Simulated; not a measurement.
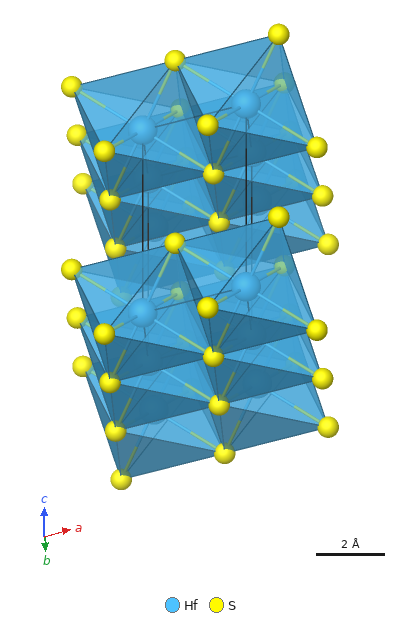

**Figure 1.** The structure as given in the input (polyhedral view of the cell of the calculation, repeated 1 × 2 × 1, seen at an oblique angle; polyhedra are completed across the faces of the cell).

# HfS2: band-structure calculation (part 1 of 2)

System: HfS2 (P-3m1, 3 atoms in the cell).
Method: DFT, r2SCAN, plane waves, PAW, no spin polarisation.

The structure was built on a prototype by a generator. The geometry comes from this level: r2scan-rvv10.

Log:
```
scf.n_extra_bands = 4 over 19 filled bands (N_el = 38.0): the run solves 23 bands
Engine: dft, aarch64-unknown-linux-gnu
Pseudopotentials: kind: paw
Pseudopotential: Hf, paw, valence charge 26, recommended cutoff 500 eV (meta_gga), Hf.paw
Pseudopotential: S, paw, valence charge 6, recommended cutoff 500 eV (meta_gga), S.paw
Functional definition: r2SCAN
  parameter k0 = 0.174
  parameter k1 = 0.065
  parameter a1 = 4.9479
  exchange = r2scan_x(k0 = k0, k1 = k1, a1 = a1)
  correlation = r2scan_c
Crystal: 3 atoms, lattice volume = 67.092 Å³
Basis set: ecut = 500 eV, 1737 PW (Γ), exchange–correlation on 108×108×180 points (64 copies of the dense FFT grid, shifted against one another)
Bands: 23, of which v1, the nominal top of the filled ones, is band 19 counted from 1 (18 counted from 0)
Symmetry: 12 space group operations
Space group: P-3m1 (ITA 164), of the structure as read, at distance tolerance 4.1e-5 Å
k-points: 69 of 576
Non-local potential: Hf, projectors of the file, l = 0: 3, l = 1: 2, l = 2: 2, l = 3: 3
Non-local potential: S, projectors of the file, l = 0: 2, l = 1: 2, l = 2: 2
PAW form: soft (Blöchl's): semilocal exchange-correlation on the pseudo side does not see the compensation charge
PAW frozen core: Hf, regenerated for the run's functional (the file was generated under x = pbe(κ = 0.804, μ = 0.2195149727645171), c = pbe(β = 0.06672455060314922))
PAW frozen core: S, regenerated for the run's functional (the file was generated under x = pbe(κ = 0.804, μ = 0.2195149727645171), c = pbe(β = 0.06672455060314922))
PAW one-centre angular grid: Hf, 974 points (default); XC on 160 Gauss nodes
PAW one-centre angular grid: S, 302 points (default); XC on 160 Gauss nodes
Initial density: superposition of atomic densities (neutral atoms: chi_scale 0, normalization atom), corrected by the library's trained network
Initial wavefunctions: pseudopotential atomic-orbital guess
Functional: x = r2scan, c = r2scan; τ floored in thin density (d = 2e-4 eV/Å³)
SCF iter   1: F=—  HF=-17550.080234 eV  |F-HF|=—  |Δ(HF+E_count)|=         —  Δρ=6.48e-3  dr2=2.17e-2  dr2_τ=6.19e-2  ethr=1.77e-3  ⟨swp⟩=5.0  Hψ=6116  notcnv=0  defer=128
preconditioner: auto → Resta (q_TF=auto, 2.482 Å⁻¹)  ε∞=5.0  [insulator: Δε(μ)=1.336 eV  Ē_g=12.476 eV  n_scr=22 (ndim 8)  ℏωp=24.8 eV  f_vac=0.073  ε∞_Penn≈5.0]
SCF iter   2: F=—  HF=-17550.097204 eV  |F-HF|=—  |Δ(HF+E_count)|=   1.70e-2  Δρ=3.57e-3  dr2=1.15e-2  dr2_τ=8.10e-4  ethr=5.72e-5  ⟨swp⟩=2.0  Hψ=3593  notcnv=0  defer=133
SCF iter   3: F=—  HF=-17550.095950 eV  |F-HF|=—  |Δ(HF+E_count)|=   1.25e-3  Δρ=2.31e-3  dr2=3.26e-3  dr2_τ=2.16e-4  ethr=3.04e-5  ⟨swp⟩=2.0  Hψ=2628  notcnv=0  defer=135
SCF iter   4: F=—  HF=-17550.096312 eV  |F-HF|=—  |Δ(HF+E_count)|=   3.62e-4  Δρ=1.00e-3  dr2=9.41e-4  dr2_τ=2.10e-5  ethr=8.57e-6  ⟨swp⟩=2.0  Hψ=1728  notcnv=0  defer=135
SCF iter   5: F=—  HF=-17550.096282 eV  |F-HF|=—  |Δ(HF+E_count)|=   3.03e-5  Δρ=1.87e-4  dr2=3.08e-5  dr2_τ=1.60e-6  ethr=2.48e-6  ⟨swp⟩=2.0  Hψ=2086  notcnv=0  defer=135
SCF iter   6: F=—  HF=-17550.096292 eV  |F-HF|=—  |Δ(HF+E_count)|=   9.47e-6  Δρ=4.77e-5  dr2=3.41e-6  dr2_τ=1.94e-7  ethr=8.10e-8  ⟨swp⟩=2.0  Hψ=2640  notcnv=0
SCF iter   7: F=—  HF=-17550.096292 eV  |F-HF|=—  |Δ(HF+E_count)|=   3.39e-8  Δρ=1.23e-5  dr2=2.17e-7  dr2_τ=3.67e-9  ethr=8.97e-9  ⟨swp⟩=2.1  Hψ=2031  notcnv=0
SCF iter   8: F=-17550.096292 eV  HF=-17550.096292 eV  |F-HF|=8.11e-10  |Δ(HF+E_count)|=   1.10e-8  Δρ=1.94e-6  dr2=4.00e-9  dr2_τ=5.44e-10  ethr=2.63e-10  ⟨swp⟩=10.4  Hψ=11747  notcnv=0
SCF 1 converged in 8 iterations: F = -17550.096292 eV  dr2 = 4.00e-9
  greatest PAW one-centre occupation: 0.998 electrons in one spin orbital (limit 2), on the Hf atom at site 0 (counted from 0), in its partial waves of l = 3
```

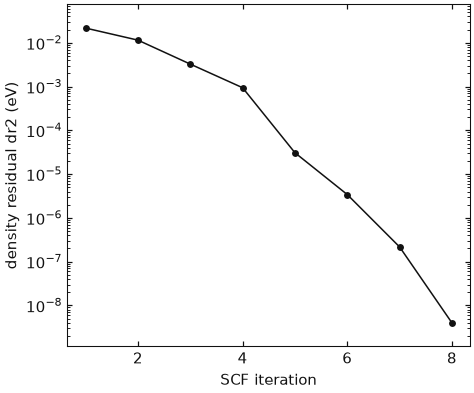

**Figure 2.** Convergence of the self-consistent field: density residual dr2 against the SCF iteration. The residual falls at every step.

```
NSCF: frozen V_eff on 9 k-points
SCF converged after 8 iterations
Free energy (F): -17550.096292 eV
Harris-Foulkes:  -17550.096292 eV  (|F-HF|=8.11e-10)
Internal energy: -17550.096292 eV  (E = F + TS)
E sigma→0 (E₀):  -17550.096292 eV
Fermi energy:    8.832487 eV
--- Per-component energies (eV) ---
  E_band       = -234.856824
  E_kinetic    = 634.432862
  E_local      = -8202.174357  (includes V_loc(G=0)·N_el)
  E_nonlocal   = -1191.577698
  E_hartree    = 3784.969034
  E_xc         = -467.069626
  E_vxc        = -482.140783  (∫ρ·V_xc dr)
  E_paw        = -8170.107399  (= ΣΔE_a)
  E_vpaw       = 1413.593296  (= ΣTr[D̂ρ^β])
  E_aug_tail   = 0.000001  (compensation charges beyond the density's cutoff)
  E_vtau       = 23.074919  (kinetic-family band-sum trace: ∫τ·v_τ [+ j·A + Jᵃ·Aᵃ] dr)
  E_ewald      = -3938.671097
  E_core_change = 0.101988  (= ΣΔE_core)
  E_smearing   = -0.000000  (= −TS)
  E_closure    = 0.000000  (closes the sum)
  Σ components = -17550.096292   (vs F -17550.096292, Δ=0.00e0)
--- Forces (eV/Å), atoms counted from 1 ---
  atom   1  Hf    -0.00000000     0.00000000     0.00000000
  atom   2  S      0.00000000    -0.00000000    -0.03660543
  atom   3  S      0.00000000     0.00000000     0.03660543
  max |Σ_I F_I| component: 1.85e-17 eV/Å
--- Stress (GPa, compression-positive) ---
        0.970032       0.000000       0.000000
        0.000000       0.970032       0.000000
        0.000000       0.000000       0.964765
  P = ⅓ Tr σ = 0.9683 GPa (9.683 kbar)
--- Band table (eV; the first three rows and the last of 69) ---
  k-point 0: bands = ["-54.9750", "-22.9888", "-22.8747", "-22.8747", "-4.9093", "-3.6734", "-3.3964", "-3.3867", "-3.3867", "-3.3727", "-3.3727", "-3.3594", "-2.8326", "3.9257", "5.8476", "5.8476", "8.6803", "8.6803", "8.8160", "11.0684", "11.0684", "11.7786", "14.5376"]
  k-point 1: bands = ["-54.9749", "-22.9889", "-22.8747", "-22.8747", "-4.8042", "-3.7326", "-3.3964", "-3.3867", "-3.3867", "-3.3727", "-3.3727", "-3.3594", "-2.9636", "4.4003", "5.8681", "5.8681", "7.9415", "8.6117", "8.6117", "11.0463", "11.0463", "11.9906", "14.7474"]
  k-point 2: bands = ["-54.9749", "-22.9890", "-22.8747", "-22.8747", "-4.6689", "-3.8314", "-3.3964", "-3.3868", "-3.3868", "-3.3727", "-3.3727", "-3.3594", "-3.0806", "5.1182", "5.8893", "5.8893", "6.9374", "8.5444", "8.5444", "11.0238", "11.0238", "12.0939", "14.9788"]
  k-point 68: bands = ["-54.9672", "-23.0131", "-23.0131", "-22.9425", "-3.5902", "-3.5902", "-3.3863", "-3.3851", "-3.3806", "-3.3806", "-3.3698", "-3.0678", "-3.0678", "4.9586", "4.9586", "4.9839", "6.4991", "6.9091", "6.9091", "11.9168", "12.5118", "12.5118", "15.3643"]
```

File bands.tsv:
```
# k_distance	band_0	band_1	band_2	band_3	band_4	band_5	band_6	band_7	band_8	band_9	band_10	band_11	band_12	band_13	band_14	band_15	band_16	band_17	band_18	band_19	band_20	band_21	band_22
# fermi_ev = 8.832487
# lock_threshold_ev = 1e-6
# [0, 0, 0] at k_distance = 0.000000
# [0.5, 0, 0] at k_distance = 0.999257
# [0.3333333333, 0.3333333333, 0] at k_distance = 1.576178
# [0, 0, 0.5] at k_distance = 2.847781
# [0.5, 0, 0.5] at k_distance = 3.847038
# [0.3333333333, 0.3333333333, 0.5] at k_distance = 4.423959
# [-0.083333, 0.002604, 0.002604] at k_distance = 5.825150
# [0, 0.5, 0.5] at k_distance = 7.035143
# [0, 0.25, 0.25] at k_distance = 7.601741
# levels_relative_to = fermi_ev
# free_energy_ev = -17550.096292
# largest_residual_norms_ev = 1.491e-3 3.868e-4 2.827e-4 3.321e-4 1.222e-3 8.768e-4 1.266e-3 1.179e-3 1.932e-3 1.197e-3 1.473e-3 2.006e-3 1.290e-3 1.538e-3 1.807e-3 1.663e-3 1.336e-3 1.982e-3 1.531e-3 9.491e-4 9.634e-4 1.086e-3 2.622e-3
0.000000	-63.807437	-31.821250	-31.707188	-31.707188	-13.741825	-12.505932	-12.228889	-12.219215	-12.219215	-12.205173	-12.205173	-12.191844	-11.665067	-4.906780	-2.984921	-2.984921	-0.152203	-0.152203	-0.016531	2.235902	2.235902	2.946137	5.705071
0.999257	-63.800524	-31.907805	-31.779513	-31.752339	-12.483685	-12.428376	-12.218915	-12.218464	-12.216966	-12.208101	-12.201700	-12.201363	-11.729461	-5.012938	-3.016463	-2.652544	-2.601229	-2.067076	-1.464565	1.490186	4.359327	4.427390	6.680848
1.576178	-63.799661	-31.845616	-31.845616	-31.774848	-12.422609	-12.422609	-12.218812	-12.217523	-12.213207	-12.213207	-12.202259	-11.898387	-11.898387	-4.169833	-3.683637	-3.683637	-2.262616	-2.262616	-1.776343	2.874293	4.018571	4.018571	5.958681
2.847781	-63.807436	-31.821498	-31.707181	-31.707181	-13.501432	-12.663926	-12.228913	-12.219257	-12.219257	-12.205140	-12.205140	-12.191844	-11.913086	-3.714280	-2.943234	-2.943234	-1.895038	-0.288090	-0.288090	2.191353	2.191353	3.261461	6.146321
3.847038	-63.800524	-31.907760	-31.779637	-31.752331	-12.514656	-12.450963	-12.218769	-12.218249	-12.216965	-12.208008	-12.201700	-12.201373	-11.645313	-5.133389	-3.655550	-2.814645	-2.464531	-1.203285	-0.966401	1.344787	4.337387	4.475974	6.144147
4.423959	-63.799660	-31.845587	-31.845587	-31.774960	-12.422703	-12.422703	-12.218788	-12.217562	-12.213074	-12.213074	-12.202264	-11.900279	-11.900279	-3.873858	-3.873858	-3.848549	-2.333394	-1.923400	-1.923400	3.084350	3.679319	3.679319	6.531807
5.825150	-63.806988	-31.818583	-31.720496	-31.710139	-13.663355	-12.500627	-12.228210	-12.218263	-12.216016	-12.206034	-12.205337	-12.193414	-11.684768	-4.806551	-3.076940	-2.942830	-0.655704	-0.349593	0.000104	2.276941	2.477340	3.052708	5.412709
7.035143	-63.800524	-31.907760	-31.779637	-31.752331	-12.514656	-12.450963	-12.218769	-12.218249	-12.216965	-12.208008	-12.201700	-12.201373	-11.645313	-5.133389	-3.655550	-2.814645	-2.464531	-1.203285	-0.966401	1.344787	4.337387	4.475974	6.144147
7.601741	-63.803982	-31.810111	-31.799115	-31.729822	-13.052357	-12.494855	-12.223713	-12.212109	-12.211561	-12.207536	-12.202207	-12.174517	-11.864673	-4.235836	-3.321778	-2.768261	-2.698978	-1.024023	-0.408504	1.832660	3.529168	4.151172	5.352535
```

File rho_z.tsv:
```
# z_ang	rho[e/angstrom^3]
# format = dft-planar-average/11
# lattice	3.630295957	0.000000000	0.000000000
# lattice	-1.815147978	3.143928522	0.000000000
# lattice	0.000000000	0.000000000	5.878358144
# sites	3
# site	72	0.000000000	0.000000000	0.000000000
# site	16	0.000000000	2.095952348	1.438010829
# site	16	1.815147978	1.047976174	4.440347315
0.000000	2.404720e0
0.130630	2.251588e0
0.261260	1.855664e0
0.391891	1.367452e0
0.522521	9.371677e-1
0.653151	6.455914e-1
0.783781	4.926744e-1
0.914411	4.315571e-1
1.045041	4.102967e-1
1.175672	3.962548e-1
1.306302	3.795331e-1
1.436932	3.629704e-1
1.567562	3.492535e-1
1.698192	3.342058e-1
1.828823	3.095066e-1
1.959453	2.703482e-1
2.090083	2.200695e-1
2.220713	1.677057e-1
2.351343	1.218543e-1
2.481973	8.675996e-2
2.612604	6.255600e-2
2.743234	4.767903e-2
2.873864	4.064707e-2
3.004494	4.064707e-2
3.135124	4.767903e-2
3.265755	6.255600e-2
3.396385	8.675996e-2
3.527015	1.218543e-1
3.657645	1.677057e-1
3.788275	2.200695e-1
3.918905	2.703482e-1
4.049536	3.095066e-1
4.180166	3.342058e-1
4.310796	3.492535e-1
4.441426	3.629704e-1
4.572056	3.795331e-1
4.702687	3.962548e-1
4.833317	4.102967e-1
4.963947	4.315571e-1
5.094577	4.926744e-1
5.225207	6.455914e-1
5.355837	9.371677e-1
5.486468	1.367452e0
5.617098	1.855664e0
5.747728	2.251588e0
```

Timing: the r2SCAN single point behind this (3 atoms in its input) took 8.9 s of wall time on 2 threads (processor not recorded). Command: `dft run input.yaml --threads 2 --pin off --max-ram 2211MiB --backend cpu --events-out ev --progress --plain --runs-dir out`. The program was a development build.
